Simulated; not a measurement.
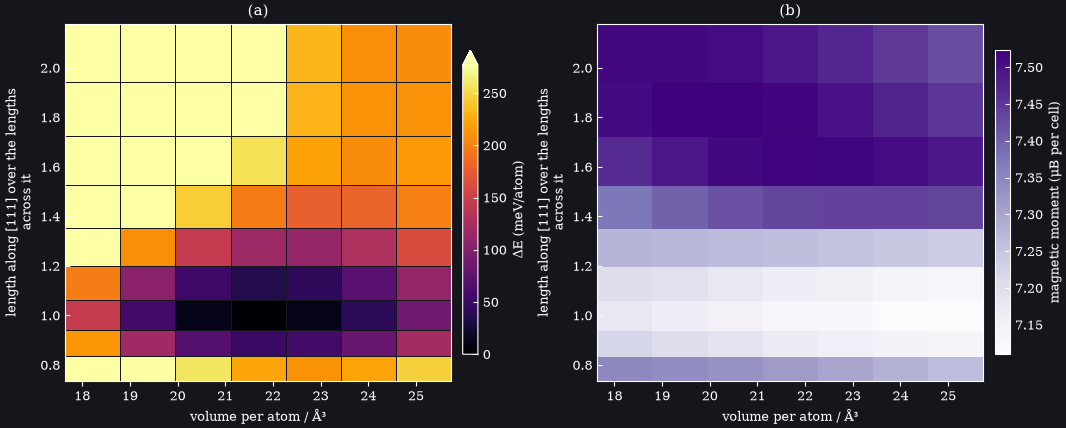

GdCu (Pm-3m, No. 221; 2 atoms in the cell). 
- The energy is mapped over volume and the cell's shape.
- Coordinates scanned: (1) volume per atom; (2) length along [111] over the lengths across it, relative to the cubic cell.
- Nothing is relaxed (symmetry fixes all fractional coordinates).
- The scan uses a 7 × 9 grid.
- Points are written as (first, second).
- All energies are given in meV/atom relative to the lowest grid point.
- Open f shells are treated without U or spin-orbit coupling.
- Computed with DFT PBE, scalar-relativistic, plane waves, PAW. Settings: cutoff 420 eV, k-mesh 14×14×14, gaussian smearing 0.15 eV, spin-polarised.

Panel (a) is the energy and panel (b) the computed magnetic moment on the same grid.

Drawn: one coloured cell a grid point, one colour for all values above the top of the scale.

Question: How does the magnetic moment vary over the map, and what is it at the lowest grid point?

Answer: It runs from 7.11 μB per cell at (25.16 Å³, 1.000) to 7.52 μB per cell at (20.53 Å³, 1.828). At the lowest grid point, (21.69 Å³, 1.000), it is 7.13 μB per cell.

| second ↓, first → | 18.22 | 19.38 | 20.53 | 21.69 | 22.85 | 24.00 | 25.16 |
| --- | --- | --- | --- | --- | --- | --- | --- |
| 2.062 | 7.51 | 7.51 | 7.51 | 7.49 | 7.47 | 7.45 | 7.42 |
| 1.828 | 7.51 | 7.52 | 7.52 | 7.51 | 7.50 | 7.48 | 7.45 |
| 1.620 | 7.46 | 7.49 | 7.51 | 7.52 | 7.52 | 7.51 | 7.49 |
| 1.436 | 7.37 | 7.40 | 7.42 | 7.43 | 7.44 | 7.44 | 7.43 |
| 1.273 | 7.28 | 7.27 | 7.27 | 7.26 | 7.25 | 7.25 | 7.24 |
| 1.128 | 7.21 | 7.19 | 7.18 | 7.16 | 7.15 | 7.14 | 7.13 |
| 1.000 | 7.18 | 7.16 | 7.15 | 7.13 | 7.12 | 7.12 | 7.11 |
| 0.886 | 7.22 | 7.21 | 7.19 | 7.17 | 7.16 | 7.14 | 7.13 |
| 0.786 | 7.35 | 7.34 | 7.33 | 7.32 | 7.30 | 7.28 | 7.27 |

Run time: the run behind this (2 atoms in its input) took 30 min of wall time on 4 threads of Intel Xeon at 2.7 GHz. The command was `dft run input.yaml --threads 4 --pin off --max-ram 10240MiB --backend cpu --events-out ev --progress --plain --runs-dir out`. The host was shared with other jobs. The program was a development build.
